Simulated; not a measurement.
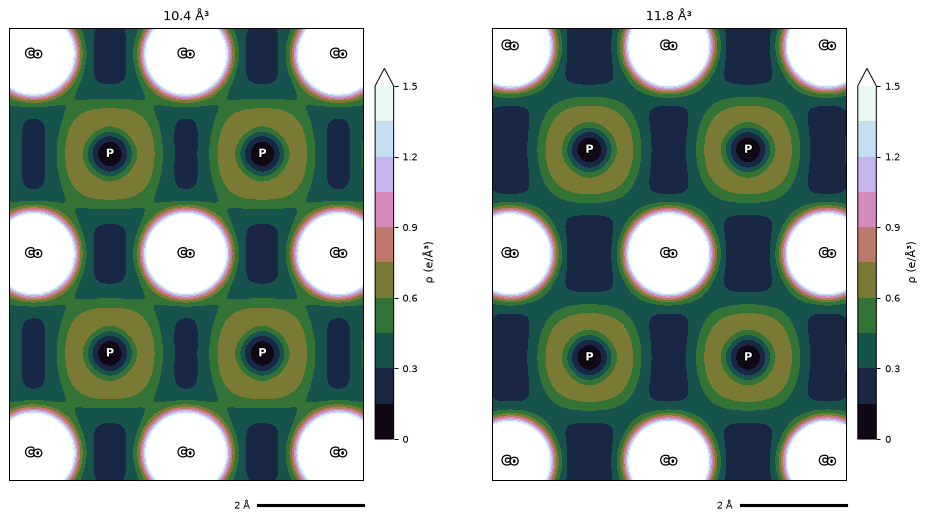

CoP. The valence charge density (pseudo) of cells scaled evenly to different volumes (given per atom above each panel), on the (110) plane of each (indices in the axes of the cell below), at one length scale and on one colour scale.

A generated structure, not necessarily the stable one; spin-polarised.

Theory: Kohn-Sham DFT of a periodic cell, PBE, built-in PAW.

The largest cell:

```cif
data_structure
_symmetry_space_group_name_H-M 'P 1'
_symmetry_Int_Tables_number 1
_cell_length_a 2.7928
_cell_length_b 2.7928
_cell_length_c 3.0185
_cell_angle_alpha 90.000
_cell_angle_beta 90.000
_cell_angle_gamma 90.000
_cell_volume 23.54
loop_
_atom_site_label
_atom_site_type_symbol
_atom_site_fract_x
_atom_site_fract_y
_atom_site_fract_z
_atom_site_occupancy
Co1 Co 0.00000 0.00000 0.00000 1
P1 P 0.50000 0.50000 0.50000 1
```

| volume (Å³/atom) | Co–P contact in the plane (Å) | ρ at its midpoint (e/Å³) | pressure (GPa) | largest moment (μB) | 
| --- | --- | --- | --- | --- |
| 10.44 | 2.388 | 0.458 | 12.5 | 0.26 | 
| 11.11 | 2.438 | ? | ? | ? | 
| 11.77 | 2.486 | 0.386 | −8.2 | 0.72 | 

**Estimate the missing row, and compare with the calculation.**

Over the known rows ln ρ falls by 1.75 per Å of Co–P distance (the line through the two), which gives 0.420 e/Å³ at 2.438 Å; the calculation gives 0.419 e/Å³. For the pressure, a straight line in volume between the neighbouring rows gives 2.1 GPa; the calculation gives 0.0, lower because pressure rises ever faster on compression. For the largest moment, a straight line in volume between the neighbouring rows gives 0.49 μB; the calculation gives 0.43.

Run times: 3 timed runs behind this (PBE single point; inputs of 2 atoms) took 6.2 to 6.4 s of wall time each, on one thread of Intel Xeon at 2.3 GHz. Launch command: `dft run input.yaml --threads 1 --pin off --max-ram 3584MiB --backend cpu --events-out ev --progress --plain --runs-dir out`. The hosts were shared, so the times are rough. The program was a development build.
